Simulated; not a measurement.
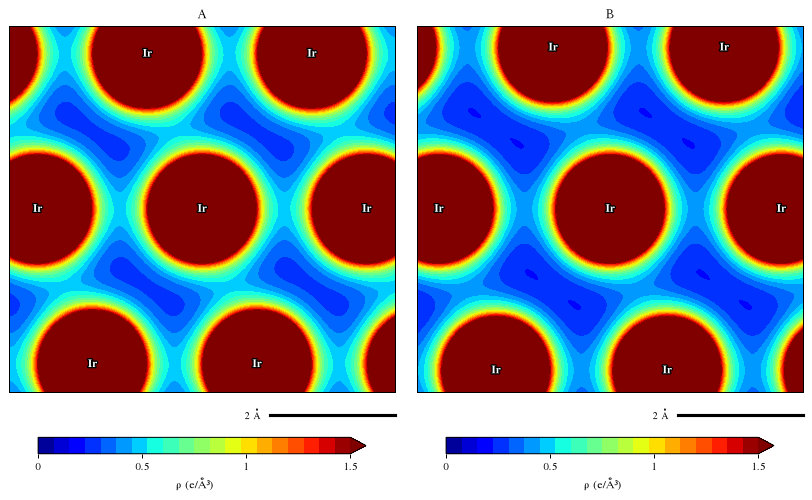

Ir. The valence charge density (pseudo) of two cells that differ in size, on the (010) plane of each (indices in the axes of the calculation cell), at one length scale and on one colour scale: B has 15.9 Å³ an atom and A 14.1.

Theory: DFT, r2SCAN, plane waves (500 eV) with PAW, scalar-relativistic.

In a PAW calculation such maps are meaningful between the atoms, not at the nuclei.

Question: What does the compression do to the bonding and the properties?

Answer: From the larger cell to the smaller, the shortest Ir–Ir contact goes from 2.74 to 2.64 Å, and the density at its midpoint from 0.41 to 0.49 e/Å³; the pressure goes from −21 to 15 GPa.

Time and hardware: of two timed runs behind this (r2SCAN equation of state), the shorter needed 5.1 s of wall time and the longer 10 s, on one thread of Intel Xeon Platinum 8259CL (Skylake/Cascade Lake). Shared hosts; development build.
